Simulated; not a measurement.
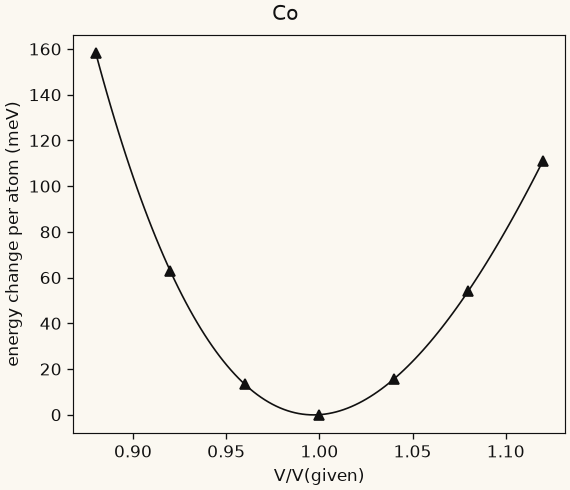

The picture above shows the energy change per atom against V/V(given) for Co, space group Im-3m (No. 229).

Starting cell:
```xyz
1
Lattice="-1.3493 1.3493 1.3493 1.3493 -1.3493 1.3493 1.3493 1.3493 -1.3493" Properties=species:S:1:pos:R:3 pbc="T T T"
Co    0.0000    0.0000    0.0000
```

How it was computed, with an electronic-structure code: plane-wave DFT, scalar-relativistic PAW made under PBE with cores redone for the functional, no dispersion; the given relaxed cell is scaled uniformly, energy at zero smearing counts from the unscaled cell, pressure at the given Fermi-Dirac smearing is positive in compression. Level: LDA, no spin polarisation.

- wave cutoff: 420 eV
- smearing width: 0.1 eV
- k mesh: 18×18×18

V(given) is 9.83 Å³/atom.

From this curve and the settings, what does the calculation give for the pressure at the same points?

The pressure falls from 50.68 GPa at V/V(given) 0.88 to −25.40 GPa at 1.12, and changes sign near 1.00.

```json
{"V/V(given)": "0.88", "pressure (GPa)": "50.68"}
{"V/V(given)": "0.92", "pressure (GPa)": "29.82"}
{"V/V(given)": "0.96", "pressure (GPa)": "13.24"}
{"V/V(given)": "1.00", "pressure (GPa)": "0.04"}
{"V/V(given)": "1.04", "pressure (GPa)": "-10.46"}
{"V/V(given)": "1.08", "pressure (GPa)": "-18.80"}
{"V/V(given)": "1.12", "pressure (GPa)": "-25.40"}
```

Limits of the calculation: held non-magnetic: a magnetic state may lie lower.

Cost: 7 timed runs behind this needed 0.8 to 0.89 s of wall time each (median 0.83 s), on 2 threads of Intel Xeon Platinum 8488C (Sapphire Rapids). The hosts were shared with other jobs. The program was a development build.
